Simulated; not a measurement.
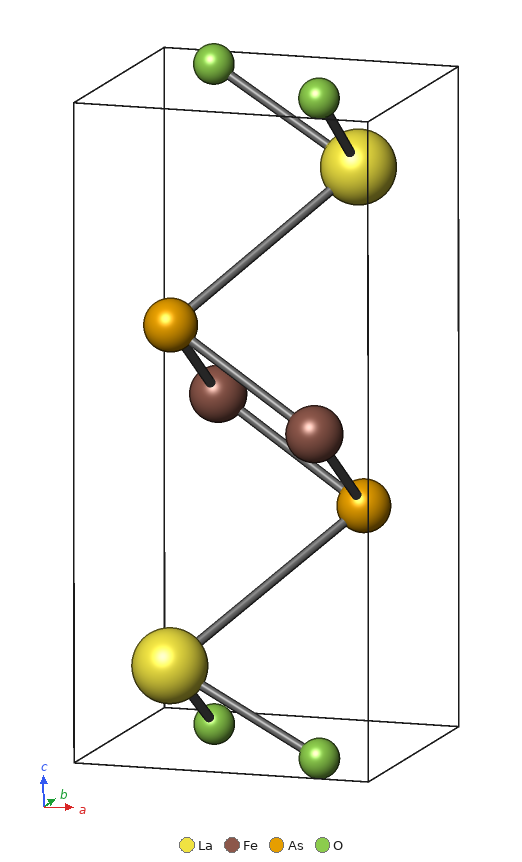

A ball-and-stick picture of a crystal structure, seen slightly off an axis. The lines enclose the simulation cell; boundary atoms appear with their images.

```cif
data_structure
_symmetry_space_group_name_H-M 'P 1'
_symmetry_Int_Tables_number 1
_cell_length_a 3.9340
_cell_length_b 3.9090
_cell_length_c 8.5537
_cell_angle_alpha 90.113
_cell_angle_beta 90.216
_cell_angle_gamma 90.800
_cell_volume 131.52
loop_
_atom_site_label
_atom_site_type_symbol
_atom_site_fract_x
_atom_site_fract_y
_atom_site_fract_z
_atom_site_occupancy
La1 La 0.25412 0.23250 0.13508 1
La2 La 0.73914 0.74342 0.86178 1
Fe1 Fe 0.74059 0.25000 0.49846 1
Fe2 Fe 0.26139 0.74508 0.50421 1
As1 As 0.25054 0.25548 0.64914 1
As2 As 0.75443 0.75099 0.34843 1
O1 O 0.75677 0.25067 0.00772 1
O2 O 0.24890 0.73983 0.00397 1
```

Setup: unnamed code, DFT, PAW plane waves, r2SCAN+U; wavefunction cutoff 500 eV, Brillouin-zone sampling on a 5×5×2 mesh, Fermi-Dirac smearing of 0.1 eV, U = 5.66 eV and J = 0.75 eV on Fe d, collinear spins.

What does the calculation find for the magnetism?

Answer. In the lowest state found: antiferromagnetic (within this cell). Site moments: 1 Fe +2.7 μB and 1 Fe −2.7 μB. The net spin moment of the whole cell is 0.0 μB.

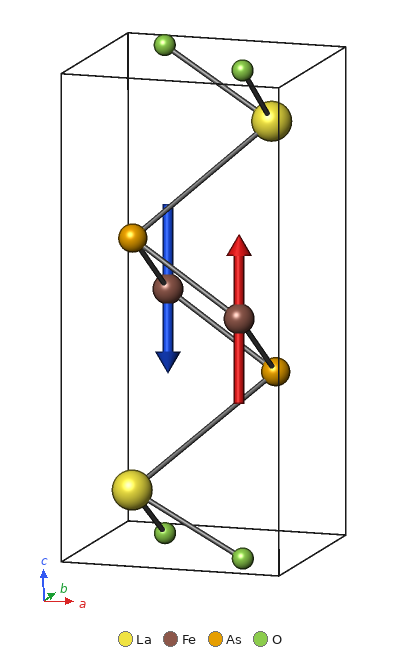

Arrows are the site magnetic moments above 0.25 μB (those induced on non-metal atoms are left out); longer means larger, and red and blue are up and down (without spin-orbit coupling the axis itself is arbitrary).

The geometry is that of a known structure type with the cell strained and the atoms shaken on purpose, without relaxation. It went into a calculation with the program.

At this level of theory the cell isn't at rest (compressed, at 22 GPa), so its distances can differ from those at equilibrium, the more so the softer the solid, and its magnetic state may change on relaxation.

The run behind this (8 atoms in its input) took 4.4 min on one thread (processor not recorded). The program was a development build.
